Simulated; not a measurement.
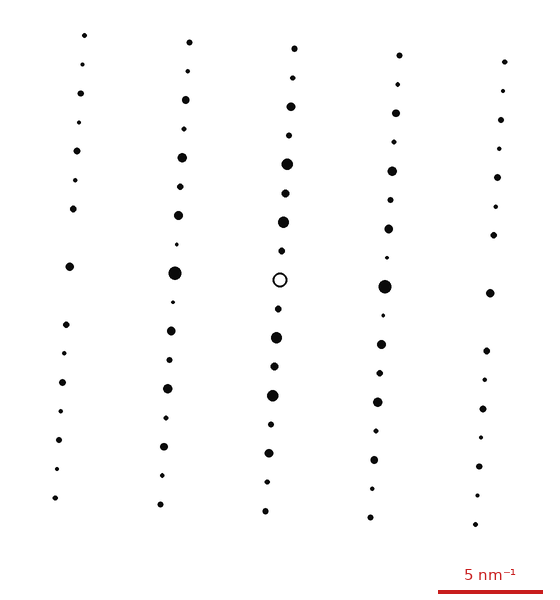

Kinematic zone-axis pattern, calculated for 100 keV electrons with B = 1 Å².

Question: What net do the spots form, and what spacings does it show?

Answer: The spots form a rectangular net whose two shortest vectors correspond to d = 7.17 Å and 1.97 Å, 90.0° apart.

Question: What is the point symmetry of the pattern, intensities included?

Answer: 2mm.

Question: Which crystal and zone produced it?

Answer: This cannot be fixed from one zone alone; the pattern is [210] of ErTlS₂, space group R-3m (No. 166), a = 3.939 Å, c = 21.498 Å (hexagonal axes). The net vectors are 0 0 3 and 1 -2 0. Structure: the end point of a relaxation at fixed volume with DFT PBEsol, scalar-relativistic, plane waves, PAW.

Run time: the PBEsol fixed-volume relaxation behind this (4 atoms in its input) took 2 min (wall time) on 4 threads of Arm Neoverse N1. The host was shared, so the time is rough. The program was a development build.
